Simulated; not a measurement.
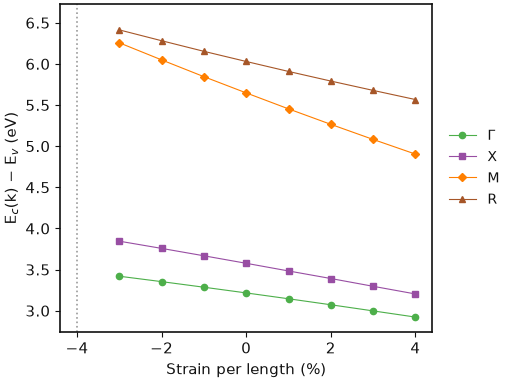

Lowest conduction level at each named k point, counted from the valence-band top at R. The names follow the standardised cell of this lattice; in reduced coordinates of the cell that was run, X is (0, 0.5, 0), M is (0.5, 0.5, 0) and R is (0.5, 0.5, 0.5). One run is left out (dotted line).

System: cubic perovskite-type BaZrO3, space group Pm-3m (No. 221), 5 atoms in the cell, relaxed with r2SCAN; unstrained, cubic a = 4.205 Å. All lengths are scaled by the strain listed; symmetry fixes the atoms. Points keep the names and reduced coordinates of the unstrained primitive cell. PBE, built-in PAW set, no spin polarisation, no spin-orbit coupling, 6×6×6 k mesh, 420 eV cutoff.

| strain | Γ (eV) | X (eV) | M (eV) | R (eV) |
| --- | --- | --- | --- | --- |
| −3 % | 3.42 | 3.85 | 6.26 | 6.41 |
| −2 % | 3.35 | 3.76 | 6.05 | 6.28 |
| −1 % | 3.29 | 3.67 | 5.84 | 6.15 |
| 0 % | 3.22 | 3.58 | 5.65 | 6.03 |
| +1 % | 3.15 | 3.48 | 5.45 | 5.91 |
| +2 % | 3.07 | 3.39 | 5.27 | 5.79 |
| +3 % | 3.00 | 3.30 | 5.08 | 5.68 |
| +4 % | 2.92 | 3.20 | 4.90 | 5.57 |

> Estimate the values at −4 %.

Fits through the other points give 3.50 eV at Γ (a straight line), 3.94 eV at X (a straight line), 6.47 eV at M (a parabola) and 6.55 eV at R (a parabola). The run itself gives 3.48, 3.93, 6.47 and 6.55 eV, within 0.02 eV of the estimates.

> How fast do the levels move with strain?

Straight lines through the points have slopes of −70 at Γ, −91 at X, −196 at M and −123 at R (meV for each 1 % of strain).

> Which of these conduction levels is lowest, and does that change?

The lowest is the one at Γ, over the whole range, so among these points the gap stays indirect.

LDA, GGA and most meta-GGA functionals understate gaps. The cell was built by a generator and needn't be a form met in nature.

Time and hardware: 9 timed runs behind this (PBE single point; inputs of 5 atoms) needed 1.1 to 3 s of wall time each (median 1.2 s), on 2 to 4 threads of AMD EPYC 7R13 (Zen 3) or Intel Xeon at 2.5 GHz (Skylake/Cascade Lake). Launch command of the longest: `dft run input.yaml --threads 4 --pin off --max-ram 4608MiB --backend cpu --events-out ev --progress --plain --runs-dir out`. The hosts were shared, so the times are rough. The program was a development build.
